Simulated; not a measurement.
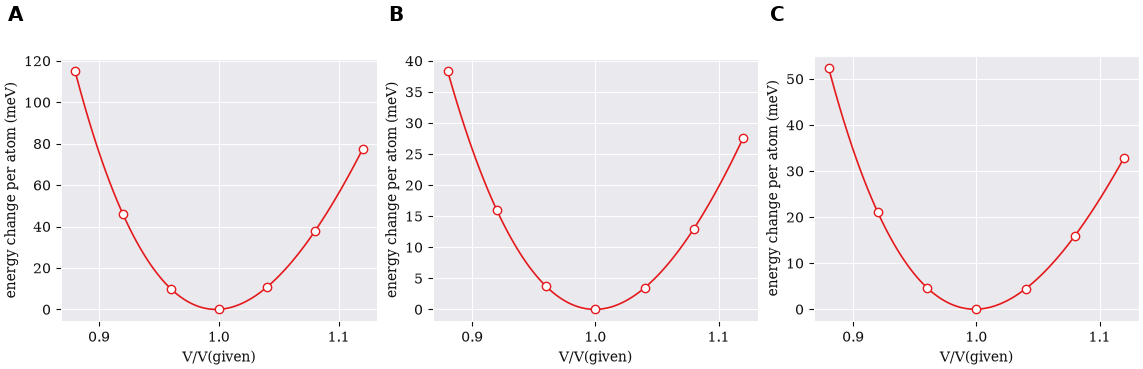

Each panel shows the energy change per atom against V/V(given) for one of these solids: Ca, P6_3/mmc (No. 194), 44.1 Å³/atom; In, Fm-3m (No. 225), 28.4 Å³/atom; Ni, P6_3/mmc (No. 194), 11.1 Å³/atom.

How it was computed, with an electronic-structure code: plane-wave DFT, scalar-relativistic PAW made under PBE with cores redone for the functional, no dispersion; the given relaxed cell is scaled uniformly, energy at zero smearing counts from the unscaled cell, pressure at the given Fermi-Dirac smearing is positive in compression. Level: revPBE, no spin polarisation.

Question: Match the panels to the solids.

Answer: A is Ni (energy change per atom from 0 meV to 115 meV, V0 11.09 Å³/atom, B0 186 GPa); B is Ca (energy change per atom from 0.00 meV to 38.41 meV, V0 44.05 Å³/atom, B0 16.3 GPa); C is In (energy change per atom from 0.00 meV to 52.44 meV, V0 28.36 Å³/atom, B0 32.1 GPa).

For Ni, limits of the calculation: held non-magnetic: a magnetic state may lie lower.

Cost: 21 timed runs behind this (revPBE equation of state) took 0.7 to 4.5 s of wall time each (median 2.1 s), on 2 threads of Arm Neoverse V1 (where recorded). Some hosts were shared with other jobs. The program was a development build.
